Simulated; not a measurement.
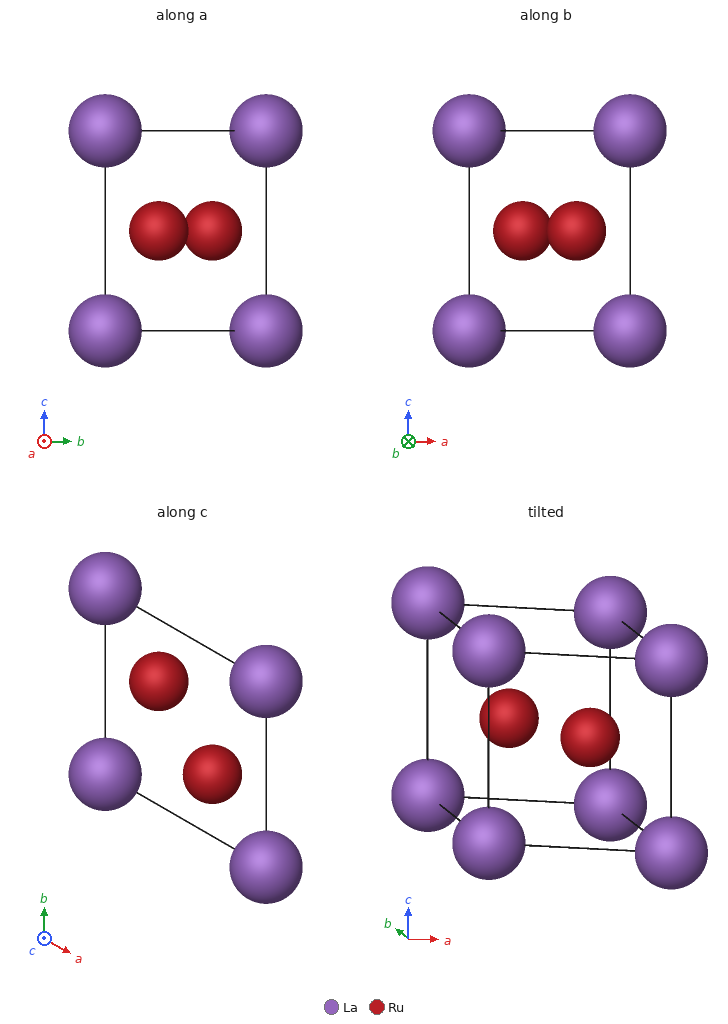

Spheres-only drawing of the structure, looking along the a axis, along the b axis, along the c axis and slightly off an axis. Thin lines show the conventional unit cell, with boundary atoms drawn in all their periodic places.

Lattice parameters: a = 4.189 Å, b = 4.189 Å, c = 4.510 Å, α = 90.00°, β = 90.00°, γ = 120.00°. Put a along x and b in the xy plane.

Give the structure in the form of a POSCAR file.

Answer.
```
La Ru
1.0
     4.189    0.000    0.000
    -2.094    3.627    0.000
     0.000    0.000    4.510
La Ru
1 2
Direct
  0.0000 0.0000 0.0000
  0.3333 0.6667 0.5000
  0.6667 0.3333 0.5000
```

Its origin is a structure type filled with these elements by a generator (whether the compound takes this form wasn't checked). Earlier steps of the study may have refined or changed the cell and positions. A calculation with the program used it as input.

The PBE single point behind this (3 atoms in its input) took 7.4 s of wall time on one thread of Arm Neoverse V2, with a peak memory of 0.38 GiB. The host was shared with other jobs. The program was a development build.
